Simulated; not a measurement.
Input

```
crystal:
  lattice:
    - [1.643300345, 0.9487598965, 6.497266994]
    - [-1.643300345, 0.9487598965, 6.497266994]
    - [0.0, -1.8975197931, 6.497266994]
  atoms:
    - { symbol: W, position: [0.0, 0.0, 0.0] }
    - { symbol: Se, position: [0.2462563272, 0.2462563272, 0.2462563272] }
    - { symbol: Se, position: [0.7537436728, 0.7537436728, 0.7537436728] }
kpoints:
  mp_grid: { grid: [10, 10, 10] }
  band_path:
    path:
      - [[0.0, 0.0, 0.0], [0.5, 0.5, 0.5], [0.8191179049526, 0.1808820950474, 0.5]]
      - [[0.5, -0.1808820950474, 0.1808820950474], [0.5, -1.318524171714e-16, 1.563361500003e-17], [0.0, 0.0, 0.0], [0.3404410475237, -0.3404410475237, 1.358892377329e-18]]
      - [[0.6595589524763, -1.251751583446e-16, 0.3404410475237], [0.5, -1.445116583706e-16, 0.5], [0.0, 0.0, 0.0]]
    npoints: 10
hamiltonian:
  xc: pbe
scf:
  occupations: { method: fermi_dirac, width: 0.02 }
  n_extra_bands: 4
output:
  forces: true
  stress: true
  eigenvalues: true
  write_density: true
  write_potential: true
  elf: true
  volumetric_format: npy
```

Launched as:

```sh
dft run input.yaml --threads 2 --pin off --max-ram 2211MiB --backend cpu --events-out ev --progress --plain --runs-dir out
```

Below, planes, directions and counts refer to the conventional cell (a = 3.29 Å, b = 3.29 Å, c = 19.49 Å, α = 90.00°, β = 90.00°, γ = 120.00°).

Space group R-3m; started from the CdCl2 (3R octahedral) bulk prototype, which need not be the ambient phase; not relaxed (largest force 0.3 eV/Å); computed pressure about 3 GPa in this cell.

The calculation used DFT, PBE, plane waves, PAW.

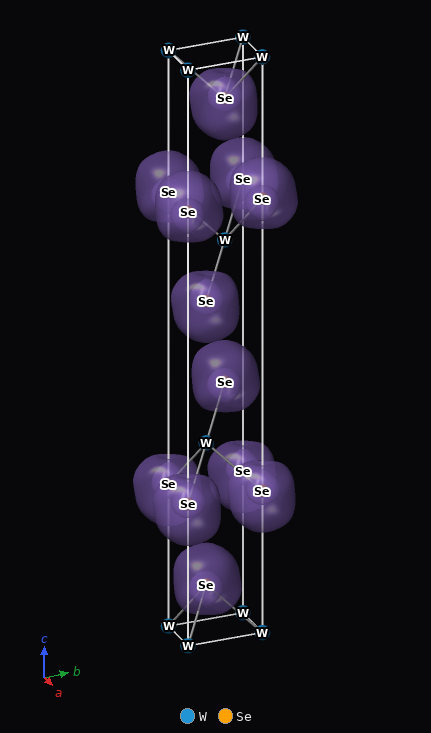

WSe$_{2}$. Isosurface of the electron localisation function at 0.65 (purple), seen slightly off an axis. Core shells and regions of very low density are left out. Sticks mark near contacts.

Core electrons are frozen (PAW), and the valence fields are smoothed inside the atomic spheres.

Question: Describe the localisation domains.

Answer: At this value the surface marks out six regions wrapped around Se (the valence shell of each), counted in one cell of 9 atoms. Any copies at cell faces, edges or corners count once.

Values along some short contacts:
W–Se (2.55 Å): the ELF is about 0.45 at the midpoint.

Time and hardware: the PBE band structure behind this (3 atoms in its input) took 3.1 s of wall time on 2 threads of AMD EPYC 9R45 (Zen 5). The host was shared with other jobs. The program was a development build.
